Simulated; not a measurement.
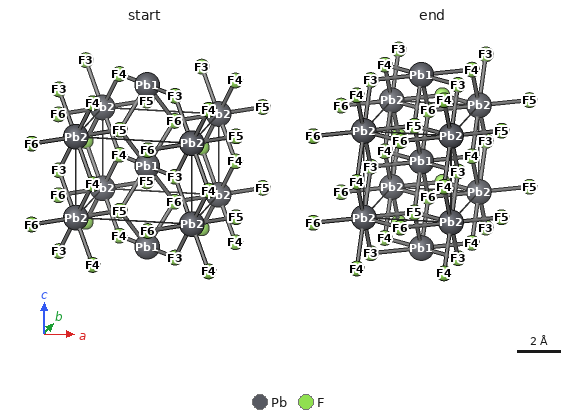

The structure of a crystal of PbF$_{2}$ (built on the MgF2-58 type type) before (left) and after (right) a relaxation, at one scale.

Style: ball-and-stick. Shown: the cell of the calculation, slightly off an axis.

All numbers below come from DFT, r2SCAN+rVV10, plane waves, PAW. (plane-wave cutoff 500 eV; k-point mesh 4 × 4 × 6; occupations fermi dirac; smearing width 0.03 eV; no spin polarisation; cell and atoms relaxed; force threshold 0.01 eV/Å; at most 120 steps)

What changed between the two?

Answer. After 13 accepted moves (16 points after the start) the energy has fallen by 0.703 eV per cell of the calculation. Largest force component: 0.0038 eV/Å at the start, 0.00056 eV/Å at the end. Pressure: −0.22 GPa at the start and 0.00 GPa at the end. The line search rejected the trial step at point 11 of the run, counted from 0. At 2 points the geometry stayed and the basis and grid were re-selected for the new cell (energy shift of 7.5 meV per cell of the calculation at most each time). The largest moves relative to the cell, 0.86 Å, are those of F3, F4, F5 and F6. F5 goes along [3 −1 0]. Pb stays in place. Cell: a 5.544 → 4.167 Å (−24.9 %), b 5.644 → 5.892 Å (+4.4 %), c 3.889 → 4.166 Å (+7.1 %). Volume −16.0 %. Near-neighbour distances that change, for instance: Pb1–F3 4.195 → 2.552 Å, Pb1–F3 (another image) 2.435 → 2.551 Å, Pb1–F5 2.469 → 2.551 Å. Bond angles that change, for instance: F3–Pb1–F6 90.8° → 109.5°, F3–Pb1–F5 89.2° → 70.5°, Pb1–F3–Pb2 128.0° → 109.5°. The space group (tolerance 0.01 Å) goes from Pnnm (No. 58) to Fm-3m (No. 225).

Timing: the r2SCAN+rVV10 relaxation behind this (6 atoms in its input) took 5.3 min of wall time on 2 threads of Intel Xeon Platinum 8488C (Sapphire Rapids), with a peak memory of 0.89 GiB. The command was `dft run input.yaml --threads 2 --pin off --max-ram 2211MiB --backend cpu --events-out ev --progress --plain --runs-dir out`. The host was shared with other jobs. The program was a development build.
